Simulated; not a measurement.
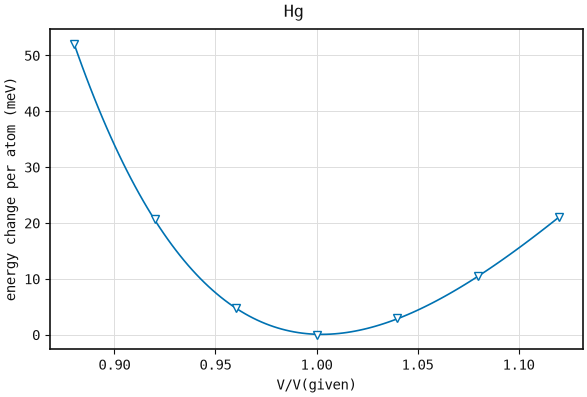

The plot gives the computed energy change per atom against V/V(given) for Hg, space group P6_3/mmc (No. 194).

Starting cell:
```cif
data_structure
_symmetry_space_group_name_H-M 'P 1'
_symmetry_Int_Tables_number 1
_cell_length_a 3.1903
_cell_length_b 3.1903
_cell_length_c 5.3485
_cell_angle_alpha 90.000
_cell_angle_beta 90.000
_cell_angle_gamma 120.000
_cell_volume 47.14
loop_
_atom_site_label
_atom_site_type_symbol
_atom_site_fract_x
_atom_site_fract_y
_atom_site_fract_z
_atom_site_occupancy
Hg1 Hg 0.33333 0.66667 0.25000 1
Hg2 Hg 0.66667 0.33333 0.75000 1
```

How it was computed, with an electronic-structure code: plane-wave DFT, scalar-relativistic PAW made under PBE with cores redone for the functional, no dispersion; the given relaxed cell is scaled uniformly, energy at zero smearing counts from the unscaled cell, pressure at the given Fermi-Dirac smearing is positive in compression. Level: PBEsol, no spin polarisation.

wave cutoff 420 eV; smearing width 0.1 eV; k mesh 19×19×10.

V(given) is 23.57 Å³/atom.

From this curve and the settings, what does the calculation give for the pressure at the same points?

The pressure falls from 6.95 GPa at V/V(given) 0.88 to −2.12 GPa at 1.12, and changes sign near 1.00.

```
V/V(given)  pressure (GPa)
      0.88            6.95
      0.92            3.84
      0.96            1.60
      1.00            0.02
      1.04           -1.03
      1.08           -1.69
      1.12           -2.12
```

Run times: 7 timed runs behind this (PBEsol equation of state; inputs of 2 atoms) needed 5.2 to 7.3 s of wall time each (median 5.6 s), on 2 threads (processor not recorded). The program was a development build.
